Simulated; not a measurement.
## Geometry relaxation, with input and output: Cs₂HfCl₆ (part 1 of 2)

- system: Cs₂HfCl₆ (Fm-3m, 9 atoms in the cell)
- method: DFT with PBE, PAW plane waves, no spin polarisation

The structure is a generated one, with these elements put on the sites of a known structure type; it need not be a known phase.

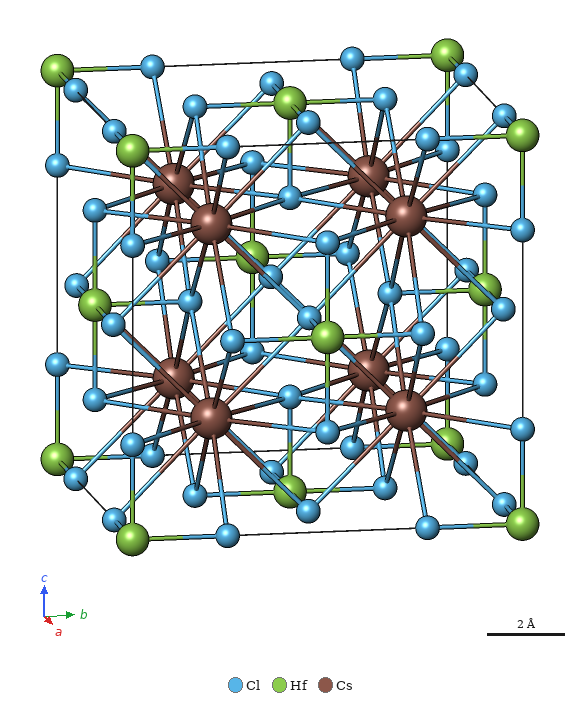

The structure as given in the input (ball-and-stick view of the cell 4 times as large as that of the calculation, set on its symmetry axes, seen slightly off an axis).

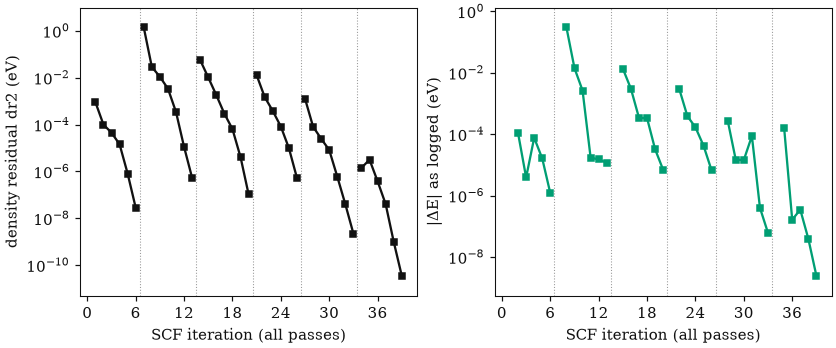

Convergence of the self-consistent field: density residual dr2 and size of the energy change against the SCF iteration. The dotted lines part the SCF passes of the relaxation: geometry steps, rejected trials and re-solves on a re-selected basis. The 6 passes take 6 to 7 iterations each, 39 in all.

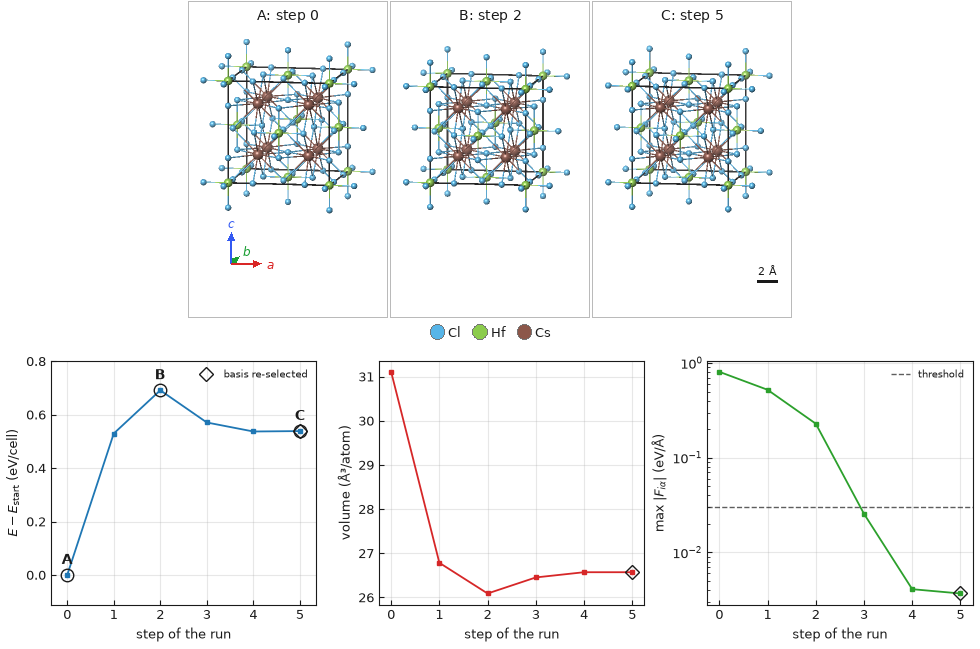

Frames of the relaxation (ball-and-stick view of the cell 4 times as large as that of the calculation, set on its symmetry axes, with bonded neighbours outside it, seen slightly off an axis) above the curves, on which the letters mark them (the first geometry is step 0 here and step 1 in the log).

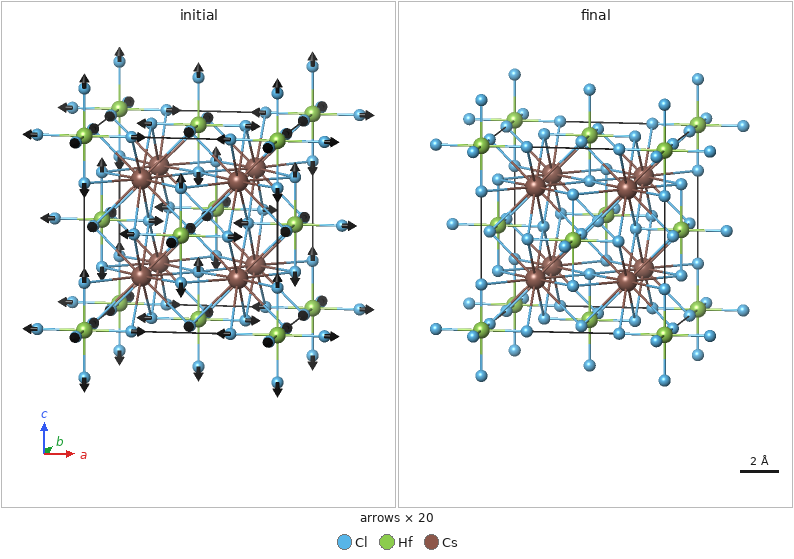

Before (left) and after (right) the relaxation, at one scale (ball-and-stick view of the cell 4 times as large as that of the calculation, set on its symmetry axes, with bonded neighbours outside it, seen slightly off an axis). The black arrows give the displacements (without the part carried along by the change of the cell), magnified 20 times. The largest moves relative to the cell, 0.041 Å, are those of Cl1, Cl2, Cl3, Cl4, Cl5 and Cl6. Cs and Hf stay in place. The drawn cell changes as follows: a = b = c 10.385 → 9.853 Å (−5.1 %); the volume changes by −14.6 %. Among the contacts that change: Cl1–Cs8 3.672 → 3.484 Å, Cl1–Hf7 2.531 → 2.442 Å. The space group stays Fm-3m (No. 225). Over 4 geometry steps the energy rises by 0.537 eV per cell of the calculation. Largest force component: 0.81 eV/Å at the start, 0.0037 eV/Å at the end. Pressure: −0.82 GPa at the start and 4.98 GPa at the end. A last SCF at the same geometry on a re-selected plane-wave basis shifts the energy by +1.6 meV per cell of the calculation. (Atoms are counted from 1 in the order of the input.)

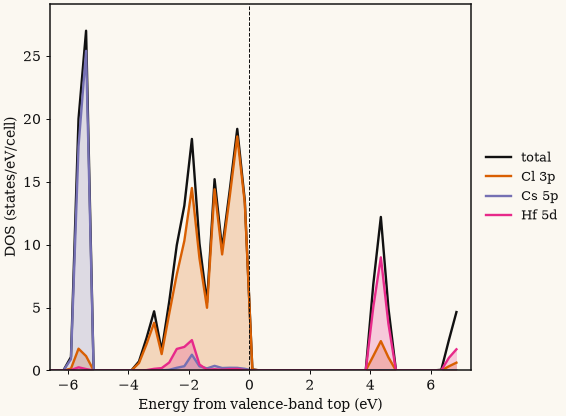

Density of states (projected on Löwdin-orthogonalised atomic shells), with energies from the valence-band top. There is a gap of 4.00 eV on the k-point mesh.

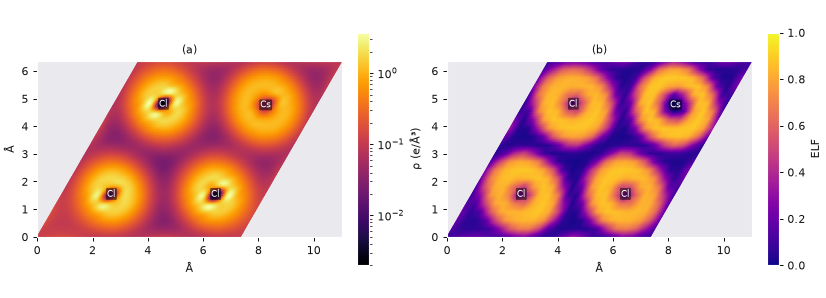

(a) valence pseudo-density; (b) electron localisation function on the plane of lattice vectors 2 and 3 of the input at fractional height 0.752 along vector 1, interpolated from points about 0.3 Å apart. The plane passes within 0.2 Å of Cl and Cs sites. The density dies away to nearly zero in parts of this plane. The fields are smooth PAW fields, not the true ones close to the nuclei.

The input and output of the run follow.

Input
```yaml
crystal:
  lattice:
    - [0.0, 5.192434, 5.192434]
    - [5.192434, 0.0, 5.192434]
    - [5.192434, 5.192434, 0.0]
  atoms:
    - { symbol: Cl, position: [0.7563, 0.2437, 0.2437] }
    - { symbol: Cl, position: [0.2437, 0.7563, 0.2437] }
    - { symbol: Cl, position: [0.2437, 0.7563, 0.7563] }
    - { symbol: Cl, position: [0.7563, 0.2437, 0.7563] }
    - { symbol: Cl, position: [0.2437, 0.2437, 0.7563] }
    - { symbol: Cl, position: [0.7563, 0.7563, 0.2437] }
    - { symbol: Hf, position: [0.0, 0.0, 0.0] }
    - { symbol: Cs, position: [0.25, 0.25, 0.25] }
    - { symbol: Cs, position: [0.75, 0.75, 0.75] }
  symmetry: { tolerance: 0.0003 }
kpoints:
  mp_grid: { grid: [5, 5, 5], shift: [0, 0, 0] }
magnetization:
  spin_polarized: false
scf:
  occupations: { method: fermi_dirac, width: 0.0167 }
  lower_state_search: "off"
hamiltonian:
  pseudopotentials: { kind: paw }
  xc: pbe
basis:
  ecutwfc: 420
  fft_grid_basis: typed
relax:
  max_steps: 40
  cell: { p_target: 5.0 }
  f_tol: 0.03
output:
  forces: true
  stress: true
  eigenvalues: true
  bader: true
  populations: true
  elf: true
  write_potential: true
  volumetric_format: npy
  dos:
    e_range: [-12, 8]
    de: 0.05
    projected: { site_lists: { Cl: [Cl], Cs: [Cs], Hf: [Hf] } }
checkpoint:
  read: saved_state
```

Launch command:
```bash
dft run input.yaml --threads 2 --pin off --max-ram 3584MiB --backend cpu --events-out ev --progress --plain --runs-dir out
```

Log
```
Warning: checkpoint.read: basis.xc_grid differs: saved 1, current 2 (points along each axis for each point of the dense box; where the key is left out runs that use forces, runs that use the stress, dielectric runs by a finite field, finite-displacement phonons, runs of phonons.displacement_patterns under a GGA or a meta-GGA, phonons by method: dfpt, dielectric runs by the response, runs on support functions, runs on PAW files under a meta-GGA or a hybrid on one, runs at kind: all_electron or under a hybrid on a GGA, runs under a text's formulas of a gradient, and runs on PAW files that evaluate rPW86 or Becke's exchange or LYP's correlation can take a finer level, which can go by the root key accuracy; a number is taken as typed: the saved number, typed, holds this deck to the state's level, where the deck is accepted there); the SCF iterates at this deck's level from the saved density; a trajectory continued from that state goes on on another energy surface; basis.xc_grid: 1, typed and accepted, keeps it on the saved one
Engine: dft, aarch64-unknown-linux-gnu
Pseudopotentials: kind: paw
Pseudopotential: Cl, paw, valence charge 7, recommended cutoff 420 eV (normal), Cl.paw
Pseudopotential: Hf, paw, valence charge 26, recommended cutoff 420 eV (normal), Hf.paw
Pseudopotential: Cs, paw, valence charge 9, recommended cutoff 420 eV (normal), Cs.paw
Functional definition: PBE
  parameter kappa = 0.804
  parameter beta = 0.06672455060314922
  exchange = pbe_x(kappa = kappa, mu = beta*pi^2/3)
  correlation = pbe_c(beta = beta)
Crystal: 9 atoms, lattice volume = 279.990 Å³
Basis set: ecut = 420 eV, 5577 PW (Γ), exchange–correlation on 100×100×100 points (8 copies of the dense FFT grid, shifted against one another)
Bands: 52, of which v1, the nominal top of the filled ones, is band 43 counted from 1 (42 counted from 0)
Symmetry: 48 space group operations
Space group: Fm-3m (ITA 225), of the structure as read, at distance tolerance 2.0e-3 Å
k-points: 10 of 125
Non-local potential: Cl, projectors of the file, l = 0: 2, l = 1: 2, l = 2: 2
Non-local potential: Hf, projectors of the file, l = 0: 3, l = 1: 2, l = 2: 2, l = 3: 3
Non-local potential: Cs, projectors of the file, l = 0: 3, l = 1: 2, l = 2: 2, l = 3: 2
PAW form: soft (Blöchl's): semilocal exchange-correlation on the pseudo side does not see the compensation charge
PAW one-centre angular grid: Cl, 110 points (default); XC on 64 Gauss nodes
PAW one-centre angular grid: Hf, 590 points (default); XC on 64 Gauss nodes
PAW one-centre angular grid: Cs, 194 points (default); XC on 64 Gauss nodes
Initial density: read from a saved state, or passed on in memory by an earlier SCF of this step, an earlier step, the calling program or the single point that the run made first
Initial wavefunctions: pseudopotential atomic-orbital guess
Functional: x = pbe(κ = 0.804, μ = 0.2195149727645171), c = pbe(β = 0.06672455060314922)
iter 1 solved again at ethr=1.98e-6 eV; its pass at ethr=3.10e-3 eV (dr2=1.70e-3 eV) is discarded
SCF iter   1: F=—  HF=-33557.954124 eV  |F-HF|=—  |Δ(HF+E_count)|=         —  Δρ=3.35e-4  dr2=9.08e-4  ethr=1.98e-6  ⟨swp⟩=4.2  Hψ=3748  notcnv=0
preconditioner: auto → Resta (q_TF=auto, 2.241 Å⁻¹)  ε∞=3.4  [insulator: Δε(μ)=3.909 eV  Ē_g=12.578 eV  σ=0.017 eV  W_gap=1.00  n_scr=58 (ndim 8)  ℏωp=19.6 eV  f_vac=0.048  D(μ)=0.00/eV (n_scr^D=0)  ε∞_Penn≈3.4]
SCF iter   2: F=—  HF=-33557.954232 eV  |F-HF|=—  |Δ(HF+E_count)|=   1.08e-4  Δρ=1.64e-4  dr2=9.97e-5  ethr=1.06e-6  ⟨swp⟩=2.0  Hψ=953  notcnv=0
SCF iter   3: F=—  HF=-33557.954236 eV  |F-HF|=—  |Δ(HF+E_count)|=   3.88e-6  Δρ=9.83e-5  dr2=4.47e-5  ethr=1.16e-7  ⟨swp⟩=2.0  Hψ=816  notcnv=0
SCF iter   4: F=—  HF=-33557.954312 eV  |F-HF|=—  |Δ(HF+E_count)|=   7.62e-5  Δρ=4.43e-5  dr2=1.44e-5  ethr=5.20e-8  ⟨swp⟩=2.0  Hψ=829  notcnv=0
SCF iter   5: F=—  HF=-33557.954328 eV  |F-HF|=—  |Δ(HF+E_count)|=   1.61e-5  Δρ=1.20e-5  dr2=8.09e-7  ethr=1.67e-8  ⟨swp⟩=2.1  Hψ=761  notcnv=0
SCF iter   6: F=-33557.954330 eV  HF=-33557.954330 eV  |F-HF|=3.48e-8  |Δ(HF+E_count)|=   1.19e-6  Δρ=2.59e-6  dr2=2.82e-8  ethr=1.16e-10  ⟨swp⟩=9.8  Hψ=4098  notcnv=0
SCF 1 converged in 6 iterations: F = -33557.954330 eV  dr2 = 2.82e-8
  greatest PAW one-centre occupation: 0.999 electrons in one spin orbital (limit 2), on the Hf atom at site 6 (counted from 0), in its partial waves of l = 0
relax step   1: F+E_penalty+E_count = -33557.95432962 eV  Δ(F+E_penalty+E_count) = +0.000e0 eV  max|allowed force component| = 8.070e-1 eV/Å  Δτ_max = 0.0000 Å  P = -0.815 GPa  Ω = 279.990 Å³  (6 SCF iters, dr2 threshold 1.00e-7 eV, accepted)
Crystal: 9 atoms, lattice volume = 241.065 Å³
Basis set: ecut = 420 eV, 4693 PW (Γ), exchange–correlation on 100×100×100 points (8 copies of the dense FFT grid, shifted against one another)
Initial density: handed on by an earlier stage of this run
Initial wavefunctions: those handed on with the density
iter 1 solved again at ethr=1.61e-3 eV; its pass at ethr=3.10e-3 eV (dr2=1.39e0 eV) is discarded
SCF iter   1: F=—  HF=-33557.740038 eV  |F-HF|=—  |Δ(HF+E_count)|=         —  Δρ=1.22e-2  dr2=1.40e0  ethr=1.61e-3  ⟨swp⟩=1.6  Hψ=2567  notcnv=0
preconditioner: auto → Resta (q_TF=auto, 2.298 Å⁻¹)  ε∞=3.7  [insulator: Δε(μ)=3.528 eV  Ē_g=12.972 eV  σ=0.017 eV  W_gap=1.00  n_scr=58 (ndim 8)  ℏωp=21.1 eV  f_vac=0.020  D(μ)=0.00/eV (n_scr^D=0)  ε∞_Penn≈3.7]
SCF iter   2: F=—  HF=-33557.441343 eV  |F-HF|=—  |Δ(HF+E_count)|=   2.99e-1  Δρ=3.22e-3  dr2=2.89e-2  ethr=1.61e-3  ⟨swp⟩=3.2  Hψ=926  notcnv=0  defer=3
SCF iter   3: F=—  HF=-33557.427378 eV  |F-HF|=—  |Δ(HF+E_count)|=   1.40e-2  Δρ=1.67e-3  dr2=1.09e-2  ethr=3.36e-5  ⟨swp⟩=3.2  Hψ=1069  notcnv=0  defer=11
SCF iter   4: F=—  HF=-33557.424744 eV  |F-HF|=—  |Δ(HF+E_count)|=   2.63e-3  Δρ=9.71e-4  dr2=3.40e-3  ethr=1.27e-5  ⟨swp⟩=2.7  Hψ=1021  notcnv=0  defer=11
SCF iter   5: F=—  HF=-33557.424761 eV  |F-HF|=—  |Δ(HF+E_count)|=   1.71e-5  Δρ=2.54e-4  dr2=3.43e-4  ethr=3.96e-6  ⟨swp⟩=2.0  Hψ=1014  notcnv=0  defer=11
SCF iter   6: F=—  HF=-33557.424746 eV  |F-HF|=—  |Δ(HF+E_count)|=   1.51e-5  Δρ=4.76e-5  dr2=1.11e-5  ethr=3.99e-7  ⟨swp⟩=2.0  Hψ=855  notcnv=0  defer=11
SCF iter   7: F=-33557.424758 eV  HF=-33557.424757 eV  |F-HF|=4.51e-7  |Δ(HF+E_count)|=   1.16e-5  Δρ=1.08e-5  dr2=5.26e-7  ethr=1.05e-9  ⟨swp⟩=13.4  Hψ=4628  notcnv=0
SCF 2 converged in 7 iterations: F = -33557.424758 eV  dr2 = 5.26e-7
relax step   2: F+E_penalty+E_count = -33557.42475778 eV  Δ(F+E_penalty+E_count) = +5.296e-1 eV  max|allowed force component| = 5.216e-1 eV/Å  Δτ_max = 0.0029 Å  P = +6.056 GPa  Ω = 241.065 Å³  energy of the carried Pulay correction = +1.702e-3 eV  (7 SCF iters, dr2 threshold 9.00e-7 eV, accepted)
Crystal: 9 atoms, lattice volume = 234.813 Å³
Basis set: ecut = 420 eV, 4621 PW (Γ), exchange–correlation on 100×100×100 points (8 copies of the dense FFT grid, shifted against one another)
iter 1 solved again at ethr=6.38e-5 eV; its pass at ethr=3.10e-3 eV (dr2=5.49e-2 eV) is discarded
SCF iter   1: F=—  HF=-33557.279957 eV  |F-HF|=—  |Δ(HF+E_count)|=         —  Δρ=3.14e-3  dr2=5.62e-2  ethr=6.38e-5  ⟨swp⟩=3.4  Hψ=2471  notcnv=0
preconditioner: auto → Resta (q_TF=auto, 2.308 Å⁻¹)  ε∞=3.7  [insulator: Δε(μ)=3.897 eV  Ē_g=12.935 eV  σ=0.017 eV  W_gap=1.00  n_scr=58 (ndim 8)  ℏωp=21.4 eV  f_vac=0.017  D(μ)=0.00/eV (n_scr^D=0)  ε∞_Penn≈3.7]
SCF iter   2: F=—  HF=-33557.266500 eV  |F-HF|=—  |Δ(HF+E_count)|=   1.35e-2  Δρ=1.46e-3  dr2=1.02e-2  ethr=6.38e-5  ⟨swp⟩=2.8  Hψ=806  notcnv=0
SCF iter   3: F=—  HF=-33557.263514 eV  |F-HF|=—  |Δ(HF+E_count)|=   2.99e-3  Δρ=5.21e-4  dr2=1.80e-3  ethr=1.19e-5  ⟨swp⟩=2.3  Hψ=870  notcnv=0
SCF iter   4: F=—  HF=-33557.263176 eV  |F-HF|=—  |Δ(HF+E_count)|=   3.38e-4  Δρ=2.83e-4  dr2=2.90e-4  ethr=2.10e-6  ⟨swp⟩=2.1  Hψ=953  notcnv=0
SCF iter   5: F=—  HF=-33557.262845 eV  |F-HF|=—  |Δ(HF+E_count)|=   3.31e-4  Δρ=1.28e-4  dr2=6.40e-5  ethr=3.38e-7  ⟨swp⟩=2.1  Hψ=858  notcnv=0
SCF iter   6: F=—  HF=-33557.262877 eV  |F-HF|=—  |Δ(HF+E_count)|=   3.20e-5  Δρ=4.17e-5  dr2=4.12e-6  ethr=7.44e-8  ⟨swp⟩=3.0  Hψ=1027  notcnv=0
SCF iter   7: F=-33557.262884 eV  HF=-33557.262884 eV  |F-HF|=2.93e-7  |Δ(HF+E_count)|=   6.82e-6  Δρ=5.99e-6  dr2=1.06e-7  ethr=1.05e-9  ⟨swp⟩=16.5  Hψ=4493  notcnv=0
SCF 3 converged in 7 iterations: F = -33557.262884 eV  dr2 = 1.06e-7
relax step   3: F+E_penalty+E_count = -33557.26288426 eV  Δ(F+E_penalty+E_count) = +1.619e-1 eV  max|allowed force component| = 2.287e-1 eV/Å  Δτ_max = 0.0677 Å  P = +5.095 GPa  Ω = 234.813 Å³  energy of the carried Pulay correction = +1.999e-3 eV  (7 SCF iters, dr2 threshold 9.00e-7 eV, accepted)
Crystal: 9 atoms, lattice volume = 238.085 Å³
Basis set: ecut = 420 eV, 4645 PW (Γ), exchange–correlation on 100×100×100 points (8 copies of the dense FFT grid, shifted against one another)
iter 1 solved again at ethr=1.39e-5 eV; its pass at ethr=3.10e-3 eV (dr2=1.19e-2 eV) is discarded
```

Run time: the run behind this (9 atoms in its input) took 55 s on 2 threads of Arm Neoverse V2. The host was shared, so the time is rough. The program was a development build.
